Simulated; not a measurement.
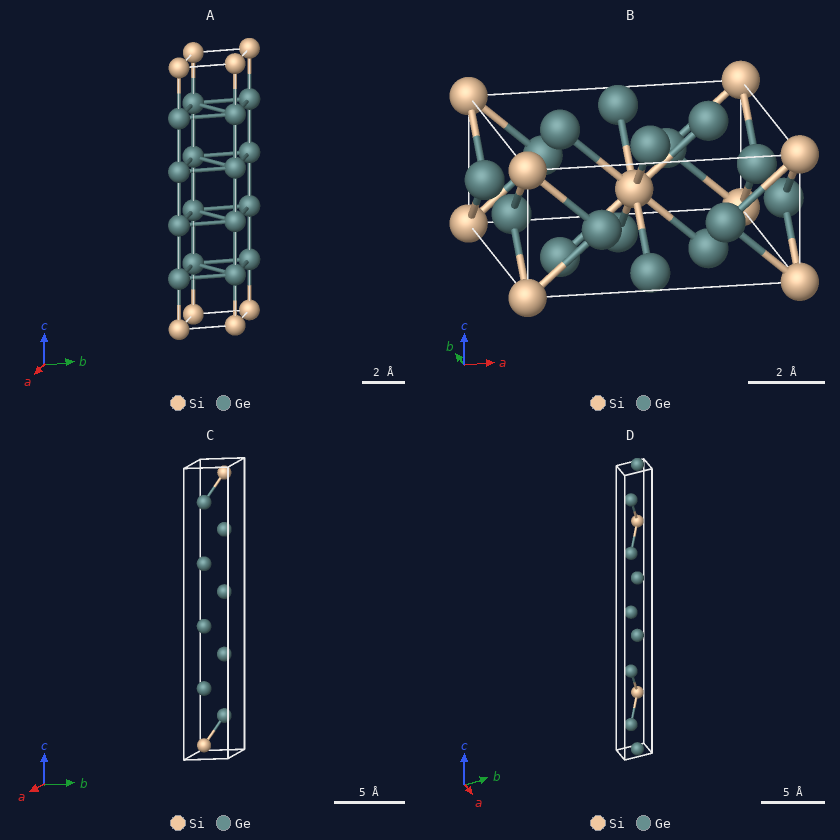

Four structures of SiGe4, each relaxed to rest (conventional cells in solid outline, small ones repeated, each panel with its own scale). Method: DFT PBE, scalar-relativistic, plane waves, PAW, without spin polarisation.

Question: Give the type and space group of each panel.

Answer: A: 5 atoms a cell on a primitive hexagonal lattice, P6/mmm; B: 10 atoms a cell on a body-centred tetragonal lattice, I4/mmm; C: 10 atoms a cell on a primitive hexagonal lattice, P-3m1; D: 10 atoms a cell on a primitive hexagonal lattice, P-6m2.

Question: Rank them by energy, lowest first.

Answer: A, then B (+51 meV/atom), D (+110 meV/atom) and C (+120 meV/atom), energies at zero smearing.

Question: Collect the results in a table.

Answer:
| panel | structure | E − E(lowest) (meV/atom) | volume (Å³/atom) | gap (eV) |
| --- | --- | --- | --- | --- |
| A | P6/mmm | 0 | 18.5 | metal |
| B | I4/mmm | 51 | 19.1 | metal |
| D | P-6m2 | 110 | 18.4 | metal |
| C | P-3m1 | 120 | 19.0 | metal |

Some of these may be structure types tried for this composition rather than known phases, and the most stable form need not be among them. Gaps are taken on the k-mesh, the band path or extra points of each run.

Time and hardware: 4 timed runs behind this (PBE cell relaxation; inputs of 5 to 10 atoms) needed 2.2 to 13 min of wall time each, on one thread of Intel Xeon at 2.7 GHz. Launch command: `dft run input.yaml --threads 1 --pin off --max-ram 2560MiB --backend cpu --events-out ev --progress --plain --runs-dir out`. The hosts were shared, so the times are rough. The program was a development build.
